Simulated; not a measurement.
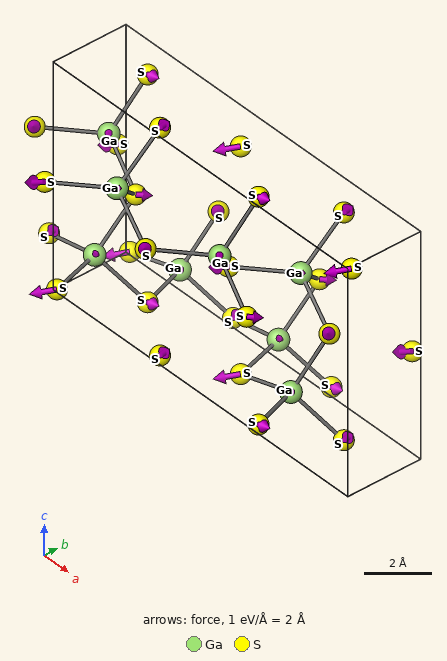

Starting geometry of solid Ga2S3 (a generated structure, set up in Cc) with the computed forces as purple arrows. The picture is a ball-and-stick view of the conventional cell (2 times the calculation's cell), seen slightly off an axis. Lengths and directions refer to the drawn axes.

The calculation used an electronic-structure code, DFT, PBE, plane-wave PAW, default files, scalar-relativistic.

The input:
```yaml
crystal:
  lattice:
    - [5.4784435019, -3.1542852431, 0.0]
    - [5.4784435019, 3.1542852431, 0.0]
    - [-3.5848069525, 0.0, 5.9262286958]
  atoms:
    - { symbol: Ga, position: [0.6386683222, 0.444238165, 0.1242339294] }
    - { symbol: Ga, position: [0.444238165, 0.6386683222, 0.6242339294] }
    - { symbol: Ga, position: [0.267893171, 0.1322479639, 0.1157895601] }
    - { symbol: Ga, position: [0.1322479639, 0.267893171, 0.6157895601] }
    - { symbol: S, position: [0.908002015, 0.0765046978, 0.9804001572] }
    - { symbol: S, position: [0.0765046978, 0.908002015, 0.4804001572] }
    - { symbol: S, position: [0.4373129502, 0.239674239, 0.5025791101] }
    - { symbol: S, position: [0.239674239, 0.4373129502, 1.0025791101] }
    - { symbol: S, position: [0.5952310056, 0.7588074704, 0.0098072432] }
    - { symbol: S, position: [0.7588074704, 0.5952310056, 0.5098072432] }
kpoints:
  mp_grid: { grid: [8, 8, 7] }
scf:
  occupations: { method: fermi_dirac, width: 0.02 }
hamiltonian:
  xc: pbe
  pseudopotentials: { kind: paw }
output:
  forces: true
  stress: true
  populations: true
  efg:
    quadrupole_moments_barn: { Ga: 0.107, S: -0.0694 }
    contact_densities: true
  write_density: true
  write_potential: true
  elf: true
  volumetric_format: npy
relax:
  f_tol: 0.02
  max_steps: 60
```

Command:
```bash
dft run input.yaml --threads 4 --pin off --max-ram 8192MiB --backend cpu --events-out ev --progress --plain --runs-dir out
```

**Is this structure relaxed? If not, where do the atoms go?**

It isn't relaxed: the largest force vector, on S atoms, is 0.43 eV/Å. The atoms end up moving mostly along the starting forces (cosine between the two patterns 0.86). The largest moves, 0.046 Å, are those of S9 and S10. S10 goes along [1 1 0]. Largest moves by element: S 0.046 Å, Ga 0.010 Å. The cell stays as it was. Among the contacts that change: Ga3–S5 2.185 → 2.208 Å, Ga1–S5 2.183 → 2.206 Å, Ga3–S7 2.304 → 2.322 Å, Ga1–S9 2.308 → 2.326 Å. The space group stays Cc (No. 9). The energy falls by 39.5 meV per cell of the calculation in 3 geometry steps. The largest force component goes from 0.3 to 0.015 eV/Å. The run took 93 s on 4 threads of Intel(R) Xeon(R) Platinum 8488C (Sapphire Rapids), on a shared host, peak memory 1.6 GiB.
